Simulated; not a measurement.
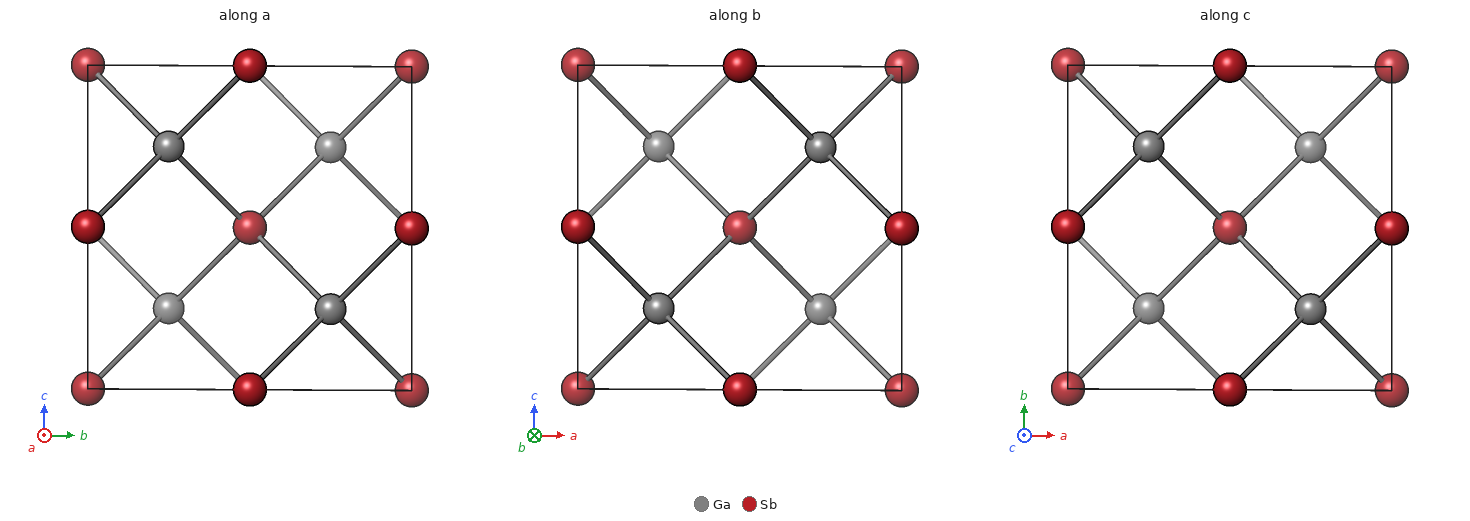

Ball-and-stick drawing of the structure, looking along the a axis, along the b axis and along the c axis. The wireframe shows the drawn cell (a repeat of the simulation cell).

Lattice parameters: a = 6.1161 Å, b = 6.1161 Å, c = 6.1161 Å, α = 90.294°, β = 90.294°, γ = 90.294°.

### Set out the cell and atoms as a CIF in P1 with every atom of the cell.

```cif
data_structure
_symmetry_space_group_name_H-M 'P 1'
_symmetry_Int_Tables_number 1
_cell_length_a 6.1161
_cell_length_b 6.1161
_cell_length_c 6.1161
_cell_angle_alpha 90.294
_cell_angle_beta 90.294
_cell_angle_gamma 90.294
_cell_volume 228.77
loop_
_atom_site_label
_atom_site_type_symbol
_atom_site_fract_x
_atom_site_fract_y
_atom_site_fract_z
_atom_site_occupancy
Ga1 Ga 0.2500 0.2500 0.2500 1
Ga2 Ga 0.7500 0.7500 0.2500 1
Ga3 Ga 0.7500 0.2500 0.7500 1
Sb1 Sb 0.5007 0.0007 0.0007 1
Ga4 Ga 0.2500 0.7500 0.7500 1
Sb2 Sb 0.0007 0.5007 0.0007 1
Sb3 Sb 0.0007 0.0007 0.5007 1
Sb4 Sb 0.5007 0.5007 0.5007 1
```

The structure comes from a structure type filled with these elements by a generator (whether the compound takes this form wasn't checked). The cell was then strained or its atoms displaced on purpose. It was the input of a calculation with the program.

Run time: the PBE single point behind this (2 atoms in its input) took 3.3 s of wall time on 4 threads (processor not recorded). The program was a development build.
